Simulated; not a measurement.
## Y: 5 runs along one coordinate

System: Y (Pm-3m, 1 atom in the cell).
Method: DFT, PBE, plane waves (420 eV) with PAW, scalar-relativistic, spin-polarised.

The 5 runs differ only in the geometry, by an even scaling of the cell at fixed fractional positions.

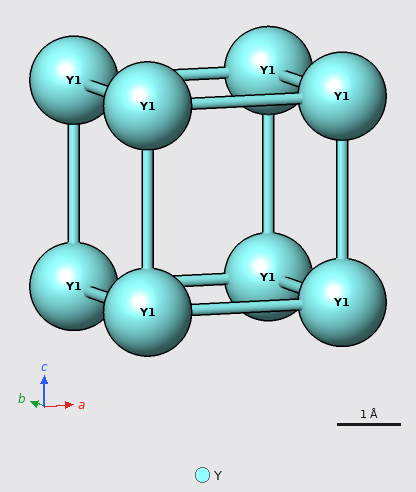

Figure 1. The structure of run 3 (ball-and-stick view of the cell of the calculation, seen slightly off an axis; atoms are numbered from 1 in the order of the input).

### Input of run 3
```yaml
crystal:
  lattice:
    - [3.316530814, 0.0, 0.0]
    - [0.0, 3.316530814, 0.0]
    - [0.0, 0.0, 3.316530814]
  atoms:
    - { symbol: "Y", position: [0.0, 0.0, 0.0], spin: 0.47 }
hamiltonian:
  xc: pbe
  pseudopotentials:
    kind: paw
    paw:
      "Y": "pseudopotentials/Y.paw"
basis:
  ecutwfc: 420
  fft_grid_basis: typed
kpoints:
  mp_grid: { grid: [11, 11, 11], shift: [0, 0, 0] }
magnetization:
  spin_polarized: true
scf:
  occupations: { method: fermi_dirac, width: 0.05 }
  lower_state_search: "off"
output:
  stress: true
```

Command:
```bash
dft run input.yaml --threads 2 --pin off --max-ram 6144MiB --backend cpu --events-out ev --progress --plain --runs-dir out
```

Lattice vectors (Å) and fractional positions of run 3:
```
   3.316531    0.000000    0.000000
   0.000000    3.316531    0.000000
   0.000000    0.000000    3.316531
Y   0.000000  0.000000  0.000000
```

Run 4 differs from it as follows:
```diff
-    - [3.316530814, 0.0, 0.0]
-    - [0.0, 3.316530814, 0.0]
-    - [0.0, 0.0, 3.316530814]
+    - [3.3585166739, 0.0, 0.0]
+    - [0.0, 3.3585166739, 0.0]
+    - [0.0, 0.0, 3.3585166739]
```

### Results, with one run withheld

```tsv
run	volume per atom (Å³)	free energy per atom, from the lowest run given (meV)	pressure (GPa)
1	32.271	14.54	2.35
2	33.674	0.00	1.02
3	36.480	0.07	−0.97
4	37.883	?	?
5	39.286	31.96	−2.60
```

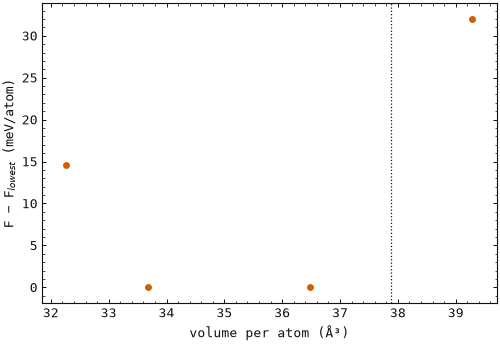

Figure 2. Free energy per atom of the runs given; the dotted line marks run 4.

What should run 4 give?

A quadratic polynomial in V^(−2/3) (the Birch–Murnaghan form), fitted to the 4 runs given, misses them by at most 0.52 meV per atom. With x = V^(−2/3) − 0.09300 Å⁻², it reads F = −4.4354 − 800.95 x + 7.4281e+05 x² (meV per atom). At run 4 it gives 13.07 meV per atom, and the run itself gives 12.44. The slope of the fit gives a pressure −dF/dV of −1.81 GPa there, and the run prints −1.84 GPa. The fit has its minimum at 34.955 Å³ per atom, where V d²F/dV² gives 26.5 GPa: the bulk modulus at this level, since symmetry fixes the shape and the positions.

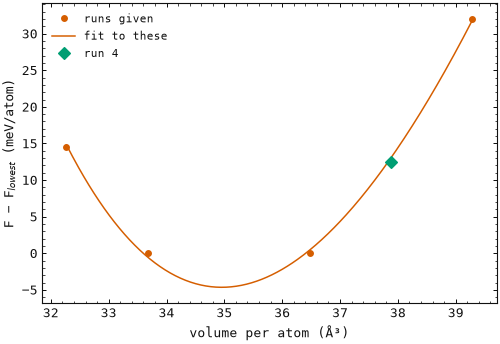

Figure 3. The fit and the withheld run.

### Output, shortened to warnings, some set-up lines, iterations and results (run 4)
```
Basis set: ecut = 420 eV, 739 PW (Γ)
Symmetry: 48 space group operations
k-points: 56 of 1331
Initial density: superposition of atomic densities (chi_scale 0.1, normalization cell)
[...]
SCF iter   1: F=—  HF=-3847.864416 eV  |F-HF|=—  |Δ(HF+E_count)|=         —  Δρ=1.53e-2 (↑1.53e-2 ↓8.82e-3)  dr2=8.21e-2  dr2_m=4.45e-2  M=0.285 μB ∫|m|=0.285 μB  β_m=0.30  …
SCF iter   2: F=—  HF=-3847.866755 eV  |F-HF|=—  |Δ(HF+E_count)|=   2.34e-3  Δρ=1.09e-2 (↑1.09e-2 ↓6.48e-3)  dr2=5.14e-2  dr2_m=2.24e-2  M=0.293 μB ∫|m|=0.293 μB  β_m=0.30  …
SCF iter   3: F=—  HF=-3847.859554 eV  |F-HF|=—  |Δ(HF+E_count)|=   7.20e-3  Δρ=6.39e-3 (↑4.92e-3 ↓6.39e-3)  dr2=1.57e-3  dr2_m=1.08e-2  M=0.309 μB ∫|m|=0.309 μB  β_m=0.30  …
SCF iter   4: F=—  HF=-3847.863038 eV  |F-HF|=—  |Δ(HF+E_count)|=   3.48e-3  Δρ=4.22e-3 (↑3.76e-3 ↓4.22e-3)  dr2=3.30e-4  dr2_m=5.47e-3  M=0.322 μB ∫|m|=0.322 μB  β_m=0.30  …
SCF iter   5: F=—  HF=-3847.865261 eV  |F-HF|=—  |Δ(HF+E_count)|=   2.22e-3  Δρ=2.85e-3 (↑2.85e-3 ↓2.81e-3)  dr2=6.23e-6  dr2_m=2.77e-3  M=0.337 μB ∫|m|=0.337 μB  β_m=1.00  …
[... 10 lines ...]
SCF iter  16: F=—  HF=-3847.880461 eV  |F-HF|=—  |Δ(HF+E_count)|=   7.63e-5  Δρ=1.87e-4 (↑1.87e-4 ↓1.34e-4)  dr2=4.01e-6  dr2_m=7.57e-6  M=0.767 μB ∫|m|=0.767 μB  β_m=0.70  …
SCF iter  17: F=—  HF=-3847.880501 eV  |F-HF|=—  |Δ(HF+E_count)|=   3.98e-5  Δρ=7.31e-5 (↑7.31e-5 ↓7.12e-5)  dr2=2.33e-8  dr2_m=1.80e-6  M=0.773 μB ∫|m|=0.773 μB  β_m=0.85  …
SCF iter  18: F=-3847.880513 eV  HF=-3847.880513 eV  |F-HF|=7.66e-8  |Δ(HF+E_count)|=   1.17e-5  Δρ=9.14e-6 (↑8.18e-6 ↓9.14e-6)  dr2=1.01e-8  dr2_m=2.30e-8  M=0.778 μB …
SCF iter  19: F=-3847.880513 eV  HF=-3847.880513 eV  |F-HF|=2.56e-10  |Δ(HF+E_count)|=   1.63e-7  Δρ=4.03e-7 (↑4.03e-7 ↓3.90e-7)  dr2=3.13e-11  dr2_m=4.40e-11  M=0.779 μB …
SCF 1 converged in 19 iterations: F = -3847.880513 eV  dr2 = 3.13e-11
SCF converged after 19 iterations
Magnetization: 0.7790 μB (5.8895 up, 5.1105 down)
Absolute magnetization: 0.7790 μB (∫|ρ↑−ρ↓|, with the PAW one-centre terms)
Spin contamination: 0.0020 ħ² per cell (⟨S²⟩ above its minimum at these occupations)
Per-site moments (μB) at R_I (Å): [(0.48965391132217995, 1.38538812798375)]
Free energy (F): -3847.880513 eV
Harris-Foulkes:  -3847.880513 eV  (|F-HF|=2.56e-10)
Internal energy: -3847.866619 eV  (E = F + TS)
E sigma→0 (E₀):  -3847.873566 eV
Entropy (-TS):   -0.013894 eV (-13.894 meV/atom)
Fermi energy:    7.793384 eV
--- Per-component energies (eV) ---
  E_band       = -141.947484
  E_kinetic    = 303.946776
  E_local      = -691.820477  (includes V_loc(G=0)·N_el)
  E_nonlocal   = 50.419452
  E_hartree    = 223.250423
  E_xc         = -172.267791
  E_vxc        = -197.665853  (∫ρ·V_xc dr)
  E_paw        = -2825.417504  (= ΣΔE_a)
  E_vpaw       = -53.328156  (= ΣTr[D̂ρ^β])
  E_aug_tail   = 0.000003  (compensation charges beyond the density's cutoff)
  E_ewald      = -735.977501
  E_smearing   = -0.013894  (= −TS)
  E_closure    = -0.000000  (closes the sum)
  Σ components = -3847.880513   (vs F -3847.880513, Δ=0.00e0)
--- Stress (GPa, compression-positive) ---
       -1.840213       0.000000       0.000000
        0.000000      -1.840213       0.000000
        0.000000       0.000000      -1.840213
  P = ⅓ Tr σ = -1.8402 GPa (-18.402 kbar)
```

Cost: 5 timed runs behind this (PBE equation of state) took 0.86 to 1 s of wall time each (median 1 s), on 2 threads of AMD EPYC 9R45 (Zen 5). The hosts were shared, so the times are rough. The program was a development build.
